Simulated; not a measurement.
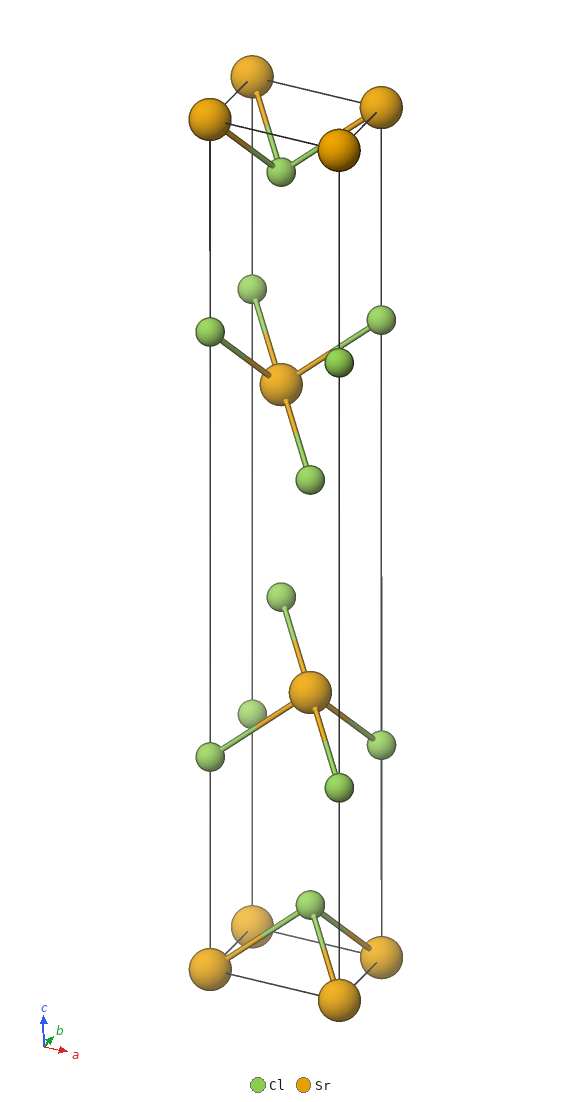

View slightly off an axis, drawn as a ball-and-stick model. The edges of the drawn cell (a repeat of the simulation cell) are marked. Cell: a = 3.91 Å, b = 3.88 Å, c = 19.13 Å, α = 90.08°, β = 90.00°, γ = 120.23°.

The model is a generated cell, made by putting these elements into a known structure type (the compound may or may not exist in this form); its atoms and cell weren't optimised. An electronic-structure calculation with the program was run on it.

Describe the arrangement of the atoms.

Formula: SrCl2. Strictly the space group is C2/m (No. 12, within 0.01 Å). It is a distorted form of a rhombohedral (trigonal R) structure, space group R-3m (No. 166) within 0.25 Å: cadmium chloride (CdCl₂) type. Atoms per cell: 9 (3 Sr, 6 Cl). The coordination shell of Cl holds three Sr in a trigonal pyramidal arrangement at about 2.7 Å. The neighbours of Sr are six Cl in an octahedral arrangement at about 2.7 Å. The contacts within bonding distance build SrCl2 layers parallel to (001).

Calculation details: DFT, PAW plane waves, PBE; an energy cutoff of 420 eV, k-points about 0.25 Å⁻¹ apart, Gaussian smearing of 0.035 eV, no spin polarisation.

How large a gap does the method give, if there is one?

An insulator at this level, with a gap of 5.25 eV on the k-mesh.

What net charge does each kind of atom have (Bader)?

Sr +1.51 e; Cl -0.76 e.

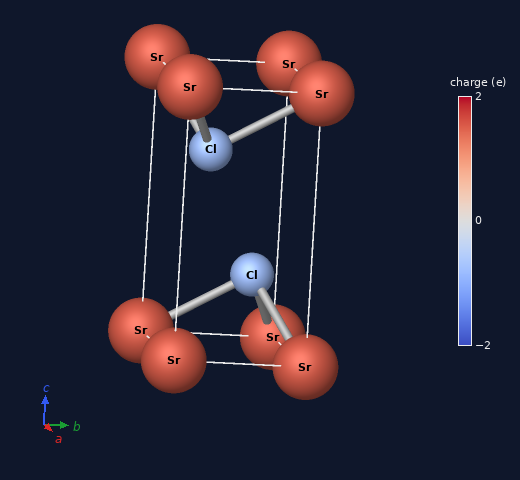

The atoms coloured by those charges. The run's cell of 3 atoms is drawn, so axes and origin can differ from the first picture.

Does this geometry sit at a stationary point of the energy?

No. The largest force is 0.58 eV/Å, on Cl. The pressure is 8.5 GPa, so the cell would expand.

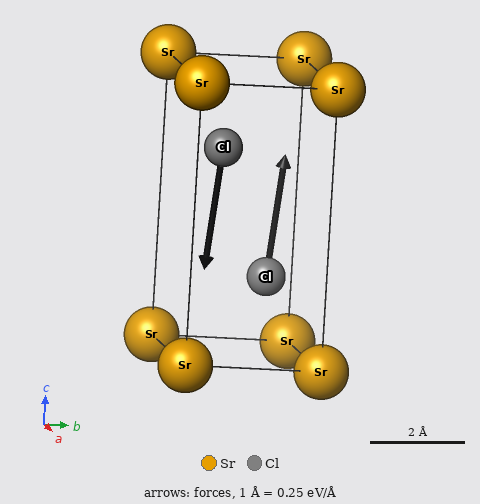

The forces as arrows. The run's cell of 3 atoms is drawn, so axes and origin can differ from the first picture.

Timing: the run behind this (3 atoms in its input) needed 26 s of wall time on one thread (processor not recorded). The program was a development build.
